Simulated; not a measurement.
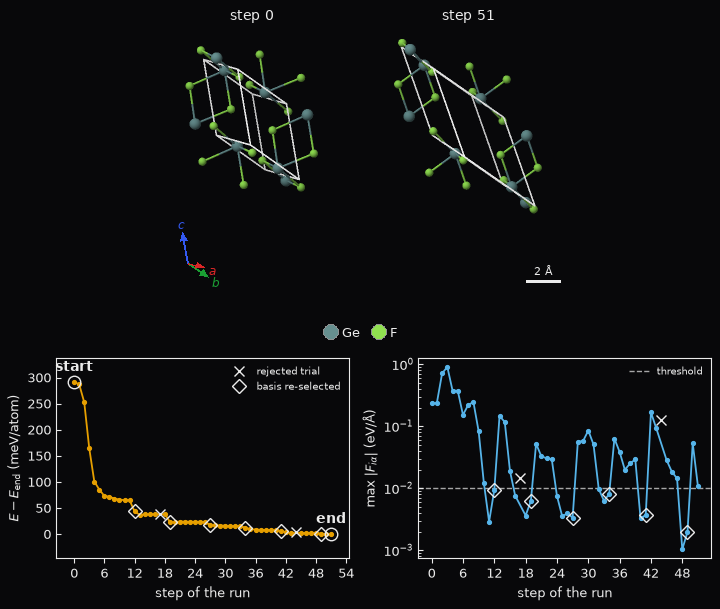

First and last geometry of a relaxation of a crystal of GeF$_{2}$ (built on the SiS2-72 type type), with the history of the run. The picture is a ball-and-stick view of the cell of the calculation, seen slightly off an axis.

Case: shaken.

Level of theory: DFT, PBEsol, plane waves, PAW.

The input:
```yaml
crystal:
  lattice:
    - [-2.6353497403, 2.6280231135, 2.8643770582]
    - [2.6270293433, -2.7014645791, 2.9233780311]
    - [2.6039758633, 2.6701013138, -2.9309135994]
  atoms:
    - { symbol: Ge, position: [0.7372834401, 0.7496806471, -0.0003102465] }
    - { symbol: Ge, position: [0.25704167, 0.2515761409, 0.0026396244] }
    - { symbol: F, position: [0.7841972082, 0.7331755759, 0.5003241136] }
    - { symbol: F, position: [0.2171124385, 0.2786301669, 0.4975856225] }
    - { symbol: F, position: [0.7181998258, 0.2233105991, 0.9620581187] }
    - { symbol: F, position: [0.2656607364, 0.7706724059, 0.0503673967] }
kpoints:
  mp_grid: { grid: [6, 6, 6] }
hamiltonian:
  xc: pbesol
scf:
  occupations: { method: fermi_dirac, width: 0.05 }
relax:
  f_tol: 0.01
  cell: {}
  max_steps: 120
```

Run as
```bash
dft run input.yaml --threads 2 --pin off --max-ram 2211MiB --backend cpu --events-out ev --progress --plain --runs-dir out
```

Q: What do the curves and the structures tell?

A: The run was cut off at its time limit before it had confirmed the relaxation, so the last structure need not be the relaxed one. The atom that moves furthest relative to the cell is F4 (0.93 Å along [−2 −1 3]). Largest moves by element: F 0.93 Å, Ge 0.56 Å. The drawn cell changes as follows: a 4.696 → 5.084 Å (+8.2 %), b 4.769 → 6.482 Å (+35.9 %), c 4.743 → 5.777 Å (+21.8 %), α 113.3° → 121.5°, β 111.7° → 122.2°, γ 104.6° → 99.4°; the volume changes by +35.5 %. Among the contacts that change: Ge1–F6 2.337 → 1.862 Å, Ge2–F5 2.276 → 1.863 Å, Ge1–F4 2.346 → 1.966 Å, Ge2–F3 2.320 → 1.965 Å. The space group (tolerance 0.01 Å) goes from P1 (No. 1) to P-1 (No. 2). Over 43 accepted moves (51 points after the start) the energy falls by 291 meV per atom. Largest force component: 0.23 eV/Å at the start, 0.011 eV/Å at the end. Pressure: −0.08 GPa at the start and −0.05 GPa at the end. The line search rejected the trial steps at points 17, 44 of the run, counted from 0. At 6 points the geometry stayed and the basis and grid were re-selected for the new cell (energy shift of 21.6 meV per atom at most each time). The run took 25 min on 2 threads of Arm Neoverse N1, on a shared host, peak memory 0.59 GiB.

Limits of the set-up: layers or molecules are held without a dispersion correction, so any spacing between them is unreliable.
